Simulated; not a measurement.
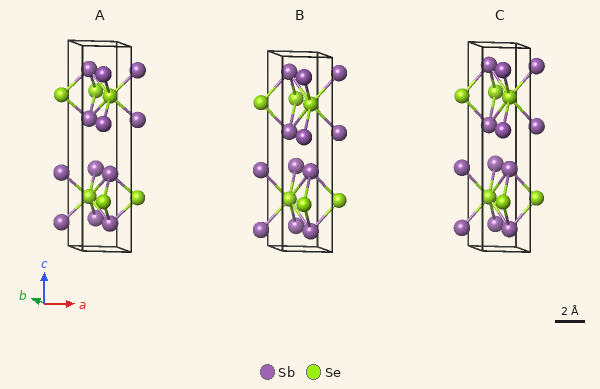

3 geometries from one relaxation of solid Sb$_{2}$Se (a generated structure, set up in P6_3/mmc) (coarse preliminary run), in shuffled order. A ball-and-stick model of the cell of the calculation, seen slightly off an axis.

All numbers below come from DFT PBE, scalar-relativistic, plane waves, PAW. Set-up: plane-wave cutoff 420 eV; k-point mesh 6 × 6 × 2; occupations gaussian; smearing width 0.1 eV; no spin polarisation; cell and atoms relaxed; force threshold 0.04 eV/Å; at most 70 steps.

Order the frames from highest to lowest energy.

A, C, B. They are steps 0, 2, 10, at +2.606 eV per cell of the calculation, +0.130 eV per cell of the calculation relative to the last. The largest moves relative to the cell, 0.45 Å, are those of Sb atoms. Se stays in place. The volume changes by −0.7 %, with a = b 3.526 → 3.609 Å (+2.4 %), c 14.589 → 13.832 Å (−5.2 %). Among the contacts that change: Sb–Se 2.694 → 2.978 Å. Among the angles between lasting bonds that change: Sb–Se–Sb 81.9° → 91.2°, Sb–Se–Sb 81.7° → 74.6°, Se–Sb–Se 81.7° → 74.6°. The space group stays P6_3/mmc (No. 194). After 7 accepted moves (10 points after the start) the energy has fallen by 2.606 eV per cell of the calculation. Largest force component: 3.8 eV/Å at the start, 0.02 eV/Å at the end. Pressure: 14.10 GPa at the start and −0.02 GPa at the end. The line search rejected the trial steps at points 7, 8 of the run, counted from 0. The SCF was repeated once at an unchanged geometry on a basis and grid sized afresh for the cell, which shifted the energy by 0.3 meV per cell of the calculation at most. Cost: 92 s on 1 thread of Arm Neoverse V1 (shared host), peak memory 0.45 GiB.

Limits of the set-up: without a dispersion correction the spacing of layers or molecules that only dispersion holds together is unreliable.
